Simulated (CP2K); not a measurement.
## Run report: InGaAs₂, single-point calculation

- system: InGaAs₂ (P-4m2, 4 atoms in the cell)
- method: DFT, PBE, Gaussian and plane waves, basis DZVP-MOLOPT-SR-GTH, GTH potentials (CP2K 2026.2)

The structure was built on a prototype by a generator; it need not be a known phase. The geometry comes from this level: r2SCAN (a point of a series of volumes). It belongs to a series of runs on one base structure; here: volume -12%.

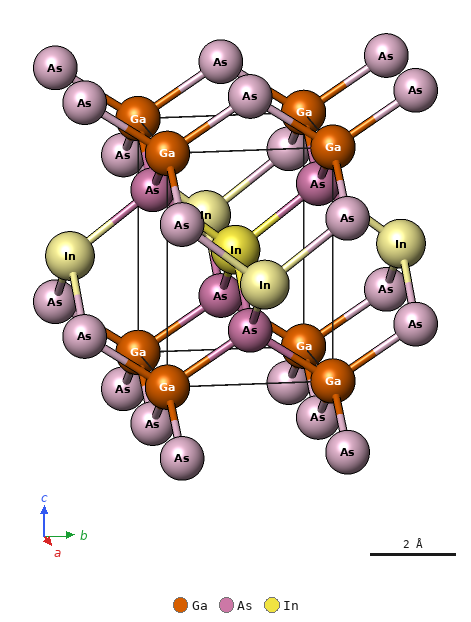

*The input geometry (ball-and-stick view of the cell of the calculation, seen slightly off an axis; neighbours outside the cell are drawn fainter).*

Near neighbours in the crystal (not all of them lie inside the picture): Ga has 4 As at 2.38 Å; As has 2 Ga at 2.38 Å and 2 In at 2.51 Å; In has 4 As at 2.51 Å.

**Results in brief**

| quantity | value |
| --- | --- |
| outcome | converged |
| space group (tolerance 0.01 Å) | P-4m2 (115) |
| free energy | −3905.9220 eV |
| pressure | 14.67 GPa |
| largest force (length of the vector) | 0.164 eV/Å |
| hardware | 2 threads of Arm Neoverse V1, 24 GiB of memory available, shared host |
| wall time | 19 s (CPU time 31 s) |
| peak memory | 0.36 GiB |

The cell is under a pressure of 14.7 GPa at this level, so it is not at its equilibrium volume.

**Input file**
```
&GLOBAL
 PROJECT run
 RUN_TYPE ENERGY_FORCE
 PRINT_LEVEL LOW
&END GLOBAL
&FORCE_EVAL
 METHOD QS
 STRESS_TENSOR ANALYTICAL
 &DFT
  BASIS_SET_FILE_NAME BASIS_MOLOPT
  POTENTIAL_FILE_NAME GTH_POTENTIALS
  &QS
   EXTRAPOLATION USE_GUESS
  &END QS
  &MGRID
   CUTOFF 500
   REL_CUTOFF 50
  &END MGRID
  &XC
   &XC_FUNCTIONAL PBE
   &END XC_FUNCTIONAL
  &END XC
  &KPOINTS
   SCHEME MONKHORST-PACK 5 5 5
   SYMMETRY F
   FULL_GRID F
  &END KPOINTS
  &SCF
   ADDED_MOS 10
   EPS_SCF 1e-6
   MAX_SCF 80
   &DIAGONALIZATION
   &END DIAGONALIZATION
   &MIXING
    METHOD BROYDEN_MIXING
    ALPHA 0.3
   &END MIXING
   &SMEAR
    METHOD FERMI_DIRAC
    ELECTRONIC_TEMPERATURE [K] 232
   &END SMEAR
   &PRINT
    &ITERATION_INFO
    &END ITERATION_INFO
   &END PRINT
  &END SCF
 &END DFT
 &SUBSYS
  &CELL
   A 3.98260927 0.00000000 0.00000000
   B -0.00000000 3.98260927 0.00000000
   C -0.00000000 -0.00000000 5.66682822
  &END CELL
  &COORD
   SCALED
   Ga 0.00000000 0.00000000 -0.00000000
   As 0.00000000 0.50000000 0.23007135
   In 0.50000000 0.50000000 0.50000000
   As 0.50000000 -0.00000000 0.76992865
  &END COORD
  &KIND Ga
   BASIS_SET DZVP-MOLOPT-SR-GTH
   POTENTIAL GTH-PBE
  &END KIND
  &KIND As
   BASIS_SET DZVP-MOLOPT-SR-GTH
   POTENTIAL GTH-PBE
  &END KIND
  &KIND In
   BASIS_SET DZVP-MOLOPT-SR-GTH
   POTENTIAL GTH-PBE
  &END KIND
 &END SUBSYS
 &PRINT
  &STRESS_TENSOR
  &END STRESS_TENSOR
  &FORCES
  &END FORCES
 &END PRINT
&END FORCE_EVAL
```

Launched with:
```bash
cp2k.psmp -i run.inp
```

**Log**
```
_g1ukv

 CP2K| version string:                                       CP2K version 2026.2
 CP2K|            -lib tblite libvori libbqb
 CP2K| Input file name                                                   run.inp

 GLOBAL| Force Environment number                                              1
 GLOBAL| Cholesky decomposition library                                ScaLAPACK
 GLOBAL| Direct generalized diagonalization requested                          F
 GLOBAL| Matrix multiplication library                                 ScaLAPACK

 GENERATE|  Preliminary Number of Bonds generated:                             0
 GENERATE|  Achieved consistency in connectivity generation.

 *******************************************************************************
 *******************************************************************************
 **                                                                           **
 **     #####                         ##              ##                      **
 **    ##   ##            ##          ##              ##                      **
 **   ##     ##                       ##            ######                    **
 **   ##     ##  ##   ##  ##   #####  ##  ##   ####   ##    #####    #####    **
 **   ##     ##  ##   ##  ##  ##      ## ##   ##      ##   ##   ##  ##   ##   **
 **   ##  ## ##  ##   ##  ##  ##      ####     ###    ##   ######   ######    **
 **    ##  ###   ##   ##  ##  ##      ## ##      ##   ##   ##       ##        **
 **     #######   #####   ##   #####  ##  ##  ####    ##    #####   ##        **
 **           ##                                                    ##        **
 **                                                                           **
 **                                                ... make the atoms dance   **
 **                                                                           **
 **                      J. Chem. Phys. 152, 194103 (2020)                    **
 **                                                                           **
 *******************************************************************************

 TOTAL NUMBERS AND MAXIMUM NUMBERS

  Total number of            - Atomic kinds:                                   3
                             - Atoms:                                          4
                             - Shell sets:                                     4
                             - Shells:                                        24
                             - Primitive Cartesian functions:                 20
                             - Cartesian basis functions:                     88
                             - Spherical basis functions:                     76

  Maximum angular momentum of- Orbital basis functions:                        3
                             - Local part of the GTH pseudopotential:          0
                             - Non-local part of the GTH pseudopotential:      4

 SCF PARAMETERS         Density guess:                                    ATOMIC
                        --------------------------------------------------------
                        max_scf:                                              80
                        max_scf_history:                                       0
                        max_diis:                                              4
                        --------------------------------------------------------
                        eps_scf:                                        1.00E-06
                        eps_scf_history:                                0.00E+00
                        eps_diis:                                       1.00E-01
                        eps_eigval:                                     1.00E-05
                        --------------------------------------------------------
                        level_shift [a.u.]:                             0.000000
                        added MOs                                        10    0
                        --------------------------------------------------------
                        Mixing method:                            BROYDEN_MIXING
                                                charge density mixing in g-space
                        --------------------------------------------------------
                        Smear method:                                FERMI_DIRAC
                        Electronic temperature [K]:                        232.0
                        Electronic temperature [a.u.]:                  7.35E-04
                        Accuracy threshold:                             1.00E-10
                        --------------------------------------------------------
                        No outer SCF

 Extrapolation method: initial_guess

 Number of electrons:                                                         36
 Number of occupied orbitals:                                                 18
 Number of molecular orbitals:                                                28

 Number of orbital functions:                                                 76
 Number of independent orbital functions:                                     76

 SCF WAVEFUNCTION OPTIMIZATION

  ------------------------------------------------------------------------------
     1 NoMix/Diag. 0.30E+00    0.9     1.25611966      -143.8602616188 -1.44E+02
     2 Broy./Diag. 0.30E+00    1.1     0.08984895      -143.5877900491  2.72E-01
     3 Broy./Diag. 0.30E+00    1.1     0.09369071      -143.5211769768  6.66E-02
     4 Broy./Diag. 0.30E+00    1.1     0.02044742      -143.5200849932  1.09E-03
     5 Broy./Diag. 0.30E+00    1.1     0.00374445      -143.5557517789 -3.57E-02
     6 Broy./Diag. 0.30E+00    1.1     0.00121291      -143.5456099511  1.01E-02
     7 Broy./Diag. 0.30E+00    1.2     0.00022095      -143.5394912585  6.12E-03
     8 Broy./Diag. 0.30E+00    1.2     0.00020201      -143.5393337596  1.57E-04
     9 Broy./Diag. 0.30E+00    1.4     0.00008898      -143.5397201097 -3.86E-04
    10 Broy./Diag. 0.30E+00    1.3     0.00000721      -143.5399298083 -2.10E-04
    11 Broy./Diag. 0.30E+00    1.7     0.00000951      -143.5399772485 -4.74E-05
    12 Broy./Diag. 0.30E+00    1.4     0.00000223      -143.5399902863 -1.30E-05
    13 Broy./Diag. 0.30E+00    1.2     0.00000053      -143.5399914068 -1.12E-06

  *** SCF run converged in    13 steps ***

  Electronic density on regular grids:        -35.9999999960        0.0000000040
  Core density on regular grids:               35.9999999954       -0.0000000046
  Total charge density on r-space grids:       -0.0000000005
  Total charge density g-space grids:          -0.0000000005

  Overlap energy of the core charge distribution:               0.00000002679906
  Self energy of the core charge distribution:               -214.36939796136068
  Core Hamiltonian energy:                                     63.82958309306195
  Hartree energy:                                              27.96710348467465
  Exchange-correlation energy:                                -20.96728004967628
  Electronic entropic energy:                                  -0.00000000030298
  Fermi energy:                                                 0.21791355716886

  Total energy:                                              -143.53999140680426
  Total energy (extrapolated to T->0):                       -143.53999140665277

 ENERGY| Total FORCE_EVAL ( QS ) energy [hartree]           -143.539987001816655

 FORCES| Atomic forces [hartree/bohr]
 FORCES|   Atom     x               y               z               |f|
 FORCES|      1  4.91977004E-08  4.89305201E-08  3.06364048E-08   7.58498439E-08
 FORCES|      2  1.58949640E-11 -2.73092191E-11 -3.18884790E-03   3.18884790E-03
 FORCES|      3 -6.88022830E-10 -5.98334377E-10  9.56507649E-09   9.60843732E-09
 FORCES|      4 -7.42747083E-11  8.65271638E-12  3.18886980E-03   3.18886980E-03
 FORCES| Sum     4.84512978E-08  4.83135292E-08  6.20976877E-08
 FORCES| Total atomic force                                       9.24004772E-08

 STRESS| Analytical stress tensor [bar]
 STRESS|                        x                   y                   z
 STRESS|      x        1.46890949325E+05   1.05091841867E-02   1.06386032232E-02
 STRESS|      y        1.05091841867E-02   1.46891036275E+05   1.05124563174E-02
 STRESS|      z        1.06386032232E-02   1.05124563174E-02   1.46182767321E+05
 STRESS| 1/3 Trace                                             1.46654917640E+05
 STRESS| Determinant                                           3.15418027367E+15

 STRESS| Eigenvectors and eigenvalues of the analytical stress tensor [bar]
 STRESS|                        1                   2                   3
 STRESS| Eigenvalues   1.46182767321E+05   1.46890948073E+05   1.46891037527E+05
 STRESS|      x          -0.000015022194      0.992976409176      0.118312512419
 STRESS|      y          -0.000014842241     -0.118312512641      0.992976409152
 STRESS|      z           0.999999999777      0.000013160661      0.000016515309
```

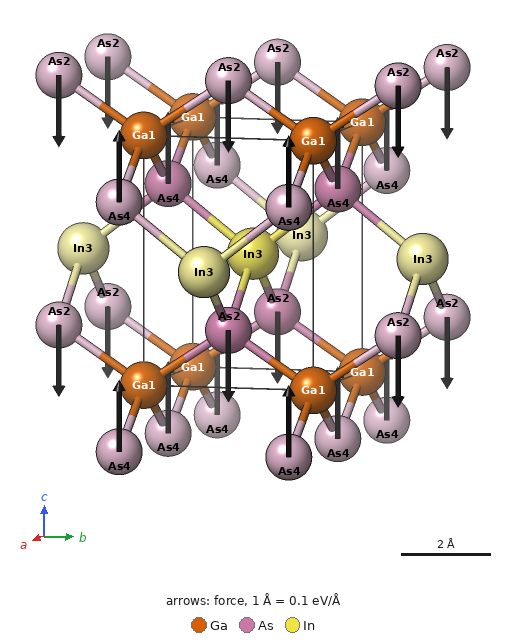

*Forces on the atoms as black arrows (ball-and-stick view of the cell of the calculation, seen slightly off an axis; neighbours outside the cell are drawn fainter; atoms are numbered from 1 in the order of the input).*

The largest act on As2, As4 (0.16 eV/Å). The geometry is not a stationary point of this energy.
